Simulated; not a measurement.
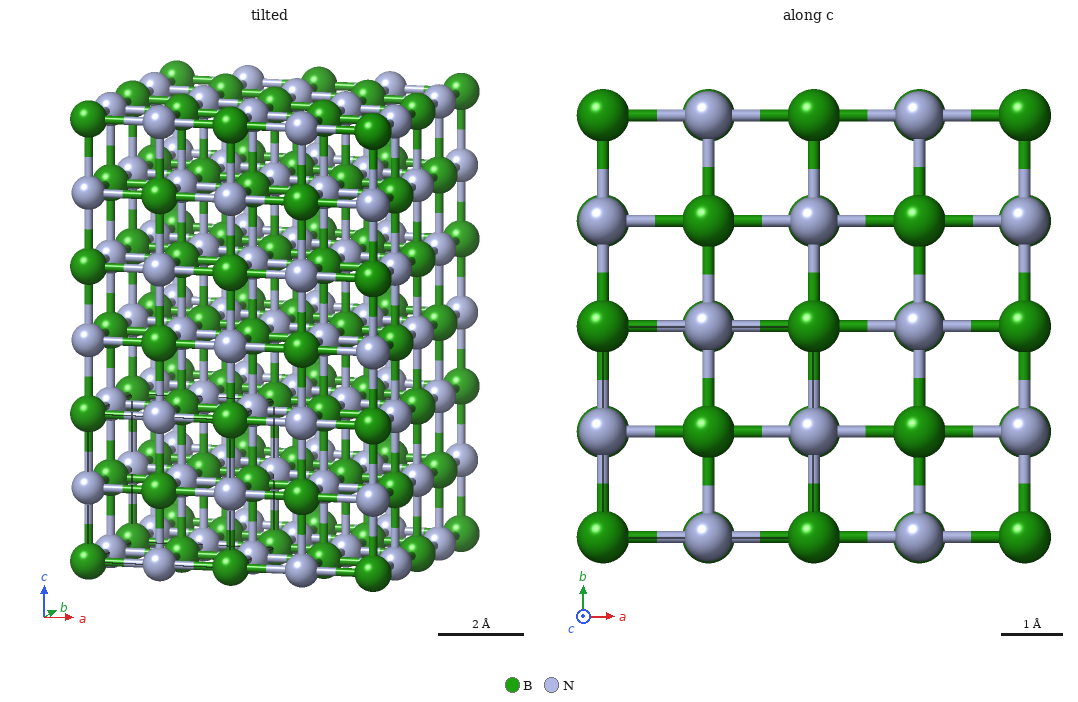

The image is a ball-and-stick drawing of a crystal, viewed slightly off an axis and along the c axis. Shown are 2×2×3 repeats of the conventional unit cell, one of them outlined in solid lines.

BN, space group Fm-3m (No. 225), a = 3.51 Å, b = 3.51 Å, c = 3.51 Å, α = 90.00°, β = 90.00°, γ = 90.00°.

Computational set-up: DFT, HSE06, plane waves, PAW, 420 eV cutoff, k-points about 0.39 Å⁻¹ apart, no spin polarisation.

What is the band gap, if any?

Answer. A semiconductor at this level, with a gap of 2.06 eV, indirect; the smallest direct gap is 7.19 eV.

What is the computed pressure?

Answer. The computed pressure is -14.2 GPa (stretched: it would shrink).

The initial geometry was a structure type filled with these elements by a generator (whether the compound takes this form wasn't checked). The cell was then strained or its atoms displaced on purpose. A calculation with the program used it as input.

At this level of theory the cell isn't at rest (stretched, at -14 GPa), so its distances can differ from those at equilibrium, the more so the softer the solid.

The HSE06 single point behind this (2 atoms in its input) took 1.7 min on 2 threads (processor not recorded). Command: `dft run input.yaml --threads 2 --pin off --max-ram 2211MiB --backend cpu --events-out ev --progress --plain --runs-dir out`. The program was a development build.
